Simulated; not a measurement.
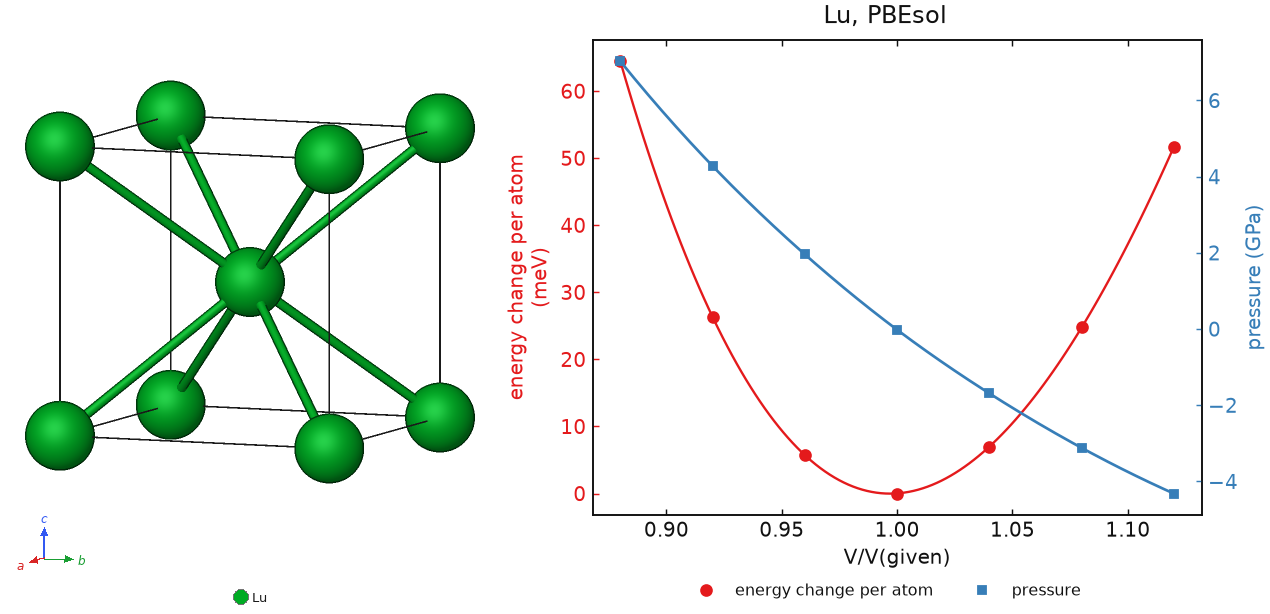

The figure shows the energy change per atom and pressure against V/V(given) for Lu, space group Im-3m (No. 229). The conventional cell is drawn beside the plot.

Cell as given: a = 3.312 Å, b = 3.312 Å, c = 3.312 Å, α = 109.47°, β = 109.47°, γ = 109.47°; 1 atom.

Computed with an electronic-structure code: plane-wave DFT, scalar-relativistic PAW made under PBE with cores redone for the functional, no dispersion; the given relaxed cell is scaled uniformly, energy at zero smearing counts from the unscaled cell, pressure at the given Fermi-Dirac smearing is positive in compression. Level: PBEsol, no spin polarisation.

- wave cutoff: 420 eV
- smearing width: 0.1 eV
- k mesh: 13×13×13

V(given) is 27.97 Å³/atom.

**How stiff is the solid, and where is its volume at rest?**

A third-order Birch–Murnaghan fit gives V0 = 27.88 Å³/atom, B0 = 45.7 GPa and B′ = 3.0.

**Read off the course of the pressure.**

It falls from 7.03 GPa at V/V(given) 0.88 to −4.32 GPa at 1.12, and changes sign near 1.00.

Time and hardware: 7 timed runs behind this (PBEsol equation of state) took 1.4 to 2.2 s of wall time each (median 1.5 s), on 2 threads (processor not recorded). The program was a development build.
